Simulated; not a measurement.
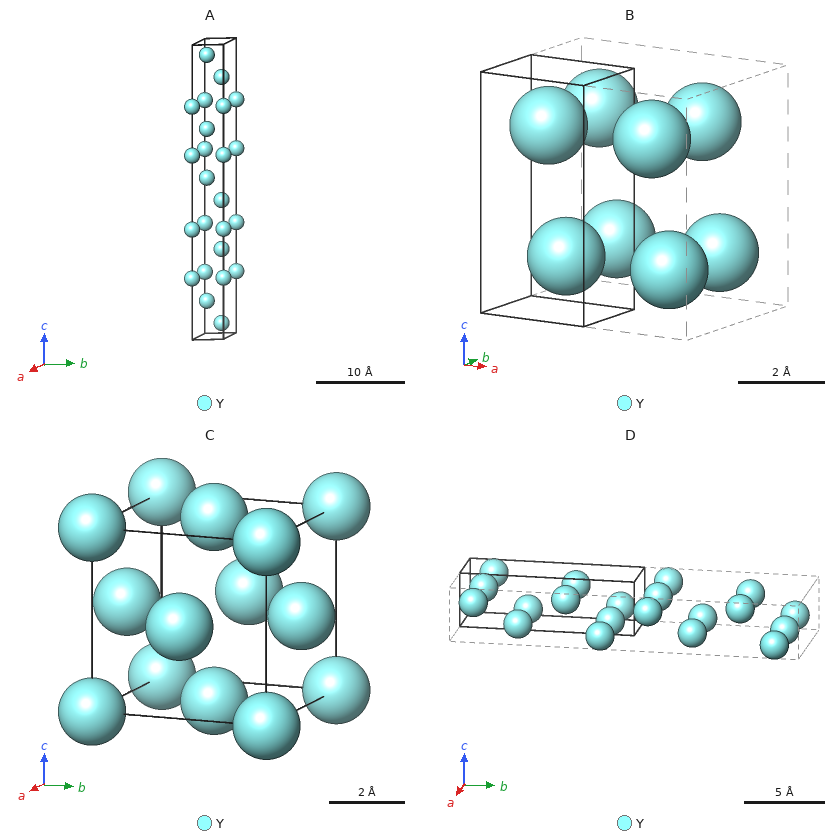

Four structures of Y, each relaxed to rest (conventional cells in solid outline, small ones repeated, each panel with its own scale). Method: DFT PBE, scalar-relativistic, plane waves, PAW, without spin polarisation.

> What are the structures shown?

A: 12 atoms a cell on a rhombohedral (trigonal R) lattice, R-3m; B: hexagonal close-packed (Mg type), P6_3/mmc; C: face-centred cubic (Cu type), Fm-3m; D: 4 atoms a cell on a base-centred orthorhombic lattice, Cmcm.

> Which of these is lowest in energy, and how far above it do the others lie?

B, then A (+13 meV/atom), C (+27 meV/atom) and D (+222 meV/atom), energies at zero smearing.

> Collect the results in a table.

| panel | structure | E − E(lowest) (meV/atom) | volume (Å³/atom) | gap (eV) |
| --- | --- | --- | --- | --- |
| B | P6_3/mmc | 0 | 32.8 | metal |
| A | R-3m | 13 | 32.6 | metal |
| C | Fm-3m | 27 | 32.4 | metal |
| D | Cmcm | 222 | 33.8 | metal |

Some of these may be structure types tried for this composition rather than known phases, and the most stable form need not be among them. Gaps are taken on the k-mesh, the band path or extra points of each run.

Cost: 4 timed runs behind this (PBE cell relaxation) needed 1.2 s to 2.8 min of wall time each, on 1 to 4 threads (processor not recorded). The program was a development build.
